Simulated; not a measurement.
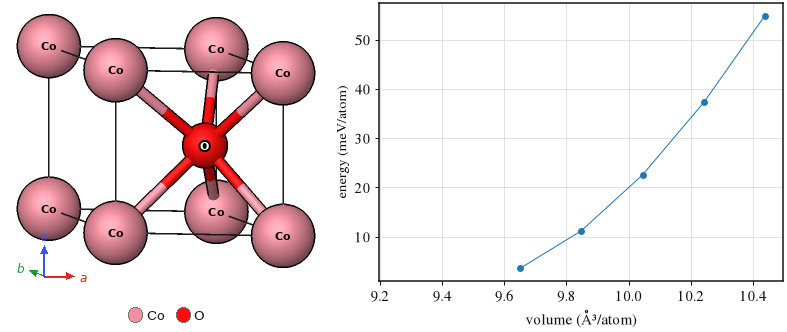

The figure shows the energy against volume for CoO, space group P-6m2 (No. 187) (cell built by us, not taken from a database). The conventional cell is drawn beside the plot.

Cell as given: a = 2.856 Å, b = 2.856 Å, c = 2.788 Å, α = 90.00°, β = 90.00°, γ = 120.00°; 2 atoms.

Method: plane-wave DFT, collinear spins; energies at scaled volumes of the given cell, shape and fractions fixed, counted from the fit's minimum, third-order Birch-Murnaghan fit. Level: PBE, collinear spin.

```json
{"setting": "k mesh", "value": "11×11×10"}
{"setting": "occupations", "value": "Fermi–Dirac"}
{"setting": "smearing width", "value": "0.05 eV"}
{"setting": "potentials", "value": "built-in PAW"}
{"setting": "wave cutoff", "value": "420 eV"}
{"setting": "density cutoff", "value": "1680 eV"}
```

The points at volume 9.26 Å³/atom and 9.45 Å³/atom are left out of the plot. What values does the calculation give there?

| volume (Å³/atom) | energy (meV/atom) |
| --- | --- |
| 9.26 | 1.45 |
| 9.45 | 0.13 |

Note: the atomic fractions, and in a volume scan the shape, are frozen while scaling, which makes layered, chain and framework solids too stiff.

A run of the PBE equation of state behind this (2 atoms in its input) took 56 s of wall time on one thread of Intel Xeon at 2.3 GHz. The host was shared with other jobs. The program was a development build.
